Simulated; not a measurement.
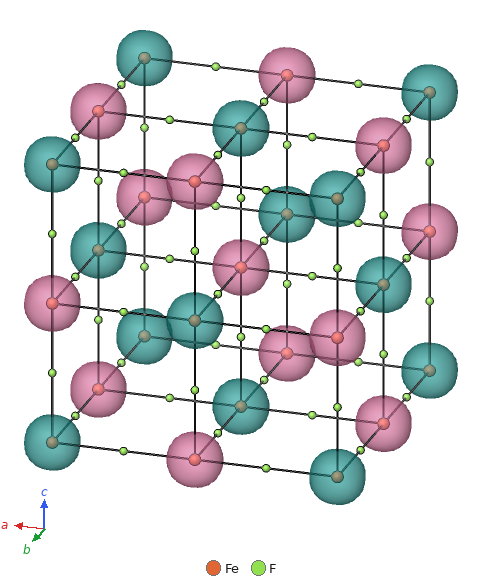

The picture shows: FeF$_{3}$. Isosurfaces of the spin density at +0.5 (teal) and −0.5 e/Å³ (pink), seen at an oblique angle. Sticks mark near contacts.

Space group Pm-3m; started from the ReO3 prototype, which need not be the ambient phase; changed on purpose from its base cell (volume × 1.040); computed pressure about −4 GPa in this cell; Hubbard U of 4 eV on Fe d only; spin-polarised.

Theory: DFT PBE+U, scalar-relativistic, plane waves, PAW.

The density is the valence pseudo-density of a PAW calculation; it isn't the true density close to the nuclei.

```yaml
crystal:
  lattice:
    - [7.91360, 0.00000, 0.00000]
    - [0.00000, 7.91360, 0.00000]
    - [0.00000, 0.00000, 7.91360]
  atoms:
    - { symbol: Fe, position: [0.00000, 0.00000, 0.00000] }
    - { symbol: Fe, position: [0.00000, 0.50000, 0.50000] }
    - { symbol: Fe, position: [0.50000, 0.00000, 0.50000] }
    - { symbol: Fe, position: [0.50000, 0.50000, 0.00000] }
    - { symbol: F, position: [0.25000, 0.00000, 0.00000] }
    - { symbol: F, position: [0.25000, 0.50000, 0.50000] }
    - { symbol: F, position: [0.75000, 0.00000, 0.50000] }
    - { symbol: F, position: [0.75000, 0.50000, 0.00000] }
    - { symbol: F, position: [0.00000, 0.00000, 0.25000] }
    - { symbol: F, position: [0.00000, 0.50000, 0.75000] }
    - { symbol: F, position: [0.50000, 0.00000, 0.75000] }
    - { symbol: F, position: [0.50000, 0.50000, 0.25000] }
    - { symbol: F, position: [0.00000, 0.25000, 0.00000] }
    - { symbol: F, position: [0.00000, 0.75000, 0.50000] }
    - { symbol: F, position: [0.50000, 0.25000, 0.50000] }
    - { symbol: F, position: [0.50000, 0.75000, 0.00000] }
    - { symbol: Fe, position: [0.00000, 0.00000, 0.50000] }
    - { symbol: Fe, position: [0.00000, 0.50000, 0.00000] }
    - { symbol: Fe, position: [0.50000, 0.00000, 0.00000] }
    - { symbol: Fe, position: [0.50000, 0.50000, 0.50000] }
    - { symbol: F, position: [0.25000, 0.00000, 0.50000] }
    - { symbol: F, position: [0.25000, 0.50000, 0.00000] }
    - { symbol: F, position: [0.75000, 0.00000, 0.00000] }
    - { symbol: F, position: [0.75000, 0.50000, 0.50000] }
    - { symbol: F, position: [0.00000, 0.00000, 0.75000] }
    - { symbol: F, position: [0.00000, 0.50000, 0.25000] }
    - { symbol: F, position: [0.50000, 0.00000, 0.25000] }
    - { symbol: F, position: [0.50000, 0.50000, 0.75000] }
    - { symbol: F, position: [0.00000, 0.25000, 0.50000] }
    - { symbol: F, position: [0.00000, 0.75000, 0.00000] }
    - { symbol: F, position: [0.50000, 0.25000, 0.00000] }
    - { symbol: F, position: [0.50000, 0.75000, 0.50000] }
```

Question: Describe the spin distribution.

Answer: The largest spin moments sit on Fe: +4.0 μB (×4) and −4.0 μB (×4) in one cell of 32 atoms: antiferromagnetic in this solution, which needn't be the ground state, with every nearest magnetic neighbour opposed. The cell of the calculation (8 atoms) carries 0.0 μB of net spin moment.

Time and hardware: the PBE+U relaxation behind this (8 atoms in its input) took 6.7 s on 2 threads of Arm Neoverse V2, with a peak memory of 0.51 GiB. Command: `dft run input.yaml --threads 2 --pin off --max-ram 2662MiB --backend cpu --events-out ev --progress --plain --runs-dir out`. The host was shared with other jobs. The program was a development build.
